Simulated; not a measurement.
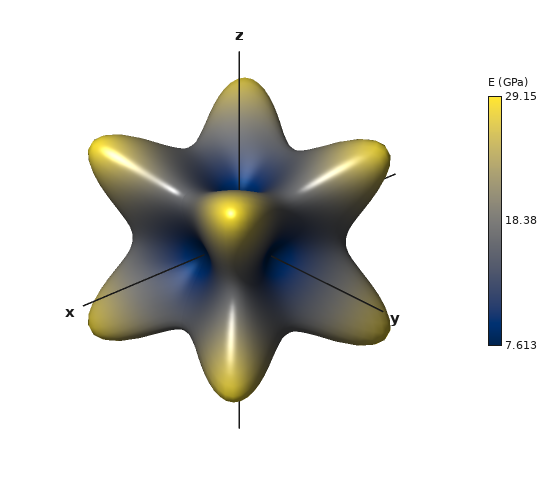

The picture above shows the Young's modulus as a surface whose radius and colour give its value in each direction for CaSe, space group F-43m (No. 216) (cell built by us, not taken from a database).

Starting cell:
```
CELL_PARAMETERS angstrom
0.00000 3.27951 3.27951
3.27951 0.00000 3.27951
3.27951 3.27951 0.00000
ATOMIC_POSITIONS crystal
Ca 0.00000 0.00000 0.00000
Se 0.25000 0.25000 0.25000
```

Method: plane-wave density functional theory, PAW datasets, Gaussian smearing 0.05 eV: elastic constants from the stress of strained cells with relaxed atoms, Voigt order in the Cartesian frame of the cell vectors, engineering shear strains. Level: r2SCAN, no spin polarisation.

PAW set soft_2; wave cutoff 500 eV; k mesh 6×6×6.

Question: How anisotropic is Young's modulus?

Answer: Over all directions E runs from 7.6 to 29.1 GPa, a ratio of 3.8, a strong anisotropy.

Question: What is E along the Cartesian axes and along their diagonal?

Answer: E is 7.6 GPa along x, y and z alike, and 29.1 GPa along the body diagonal x + y + z.

The r2SCAN elastic-constant run behind this (2 atoms in its input) took 63 s of wall time on 2 threads of Arm Neoverse V1, with a peak memory of 0.61 GiB. The command was `dft run input.yaml --threads 2 --pin off --max-ram 2662MiB --backend cpu --events-out ev --progress --plain --runs-dir out`. The host was shared, so the time is rough. The program was a development build.
